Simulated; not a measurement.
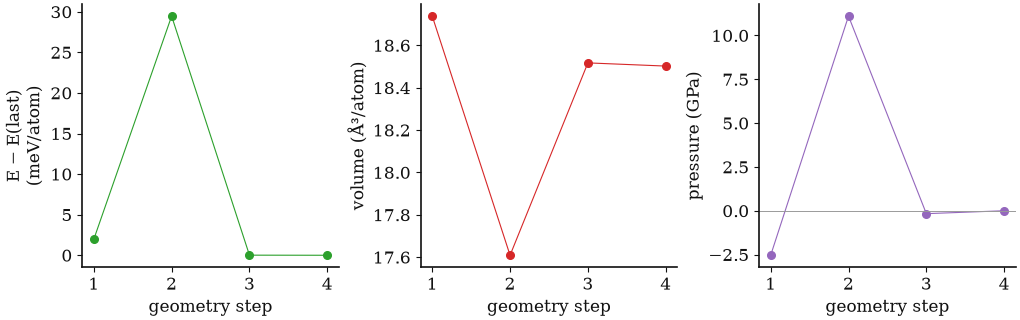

History of a geometry optimisation. Ta (Pm-3n, 8 atoms in the cell); DFT r2SCAN, scalar-relativistic, plane waves, PAW; cutoff 500 eV, 8×8×8 k-mesh, Gaussian smearing of 0.1 eV. Atoms and cell relax. A closing SCF on a freshly chosen basis isn't drawn.

The optimisation met its thresholds at geometry 4, counting the start as the first. The energy fell by about 2 meV/atom from the first step to the last. Step 2 went uphill and was rejected by the line search. All forces vanish by symmetry, so only the cell moves. The volume shrinks from 18.74 to 18.50 Å³ per atom (−1.3 %), overshooting to 17.61 at step 2, as the pressure goes from −2.5 GPa to about 0 GPa.

Run time: the r2SCAN cell relaxation behind this (8 atoms in its input) took 2.4 min of wall time on one thread (processor not recorded). The program was a development build.
